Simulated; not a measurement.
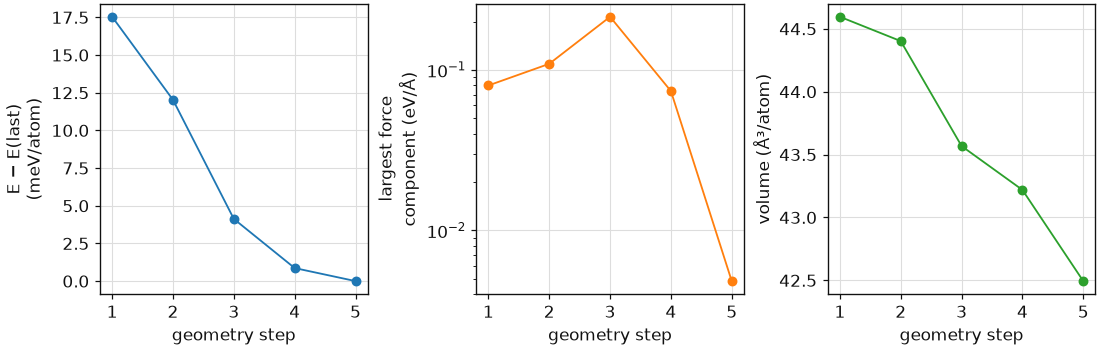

History of a geometry optimisation. Bi (P6_3/mmc, 4 atoms in the cell); DFT PBEsol, scalar-relativistic, plane waves, PAW; cutoff 420 eV, 6×6×4 k-mesh, Gaussian smearing of 0.1 eV. Atoms and cell relax. A closing SCF on a freshly chosen basis isn't drawn.

The optimisation met its thresholds at geometry 5, counting the start as the first. The energy fell by about 18 meV/atom from the first step to the last. The largest force component goes from about 0.08 eV/Å at the start to 5 × 10⁻³ eV/Å at the end, with a peak of 0.21 eV/Å at step 3. The volume shrinks from 44.6 to 42.5 Å³ per atom (−5 %).

The PBEsol cell relaxation behind this (4 atoms in its input) needed 28 s of wall time on one thread (processor not recorded). The program was a development build.
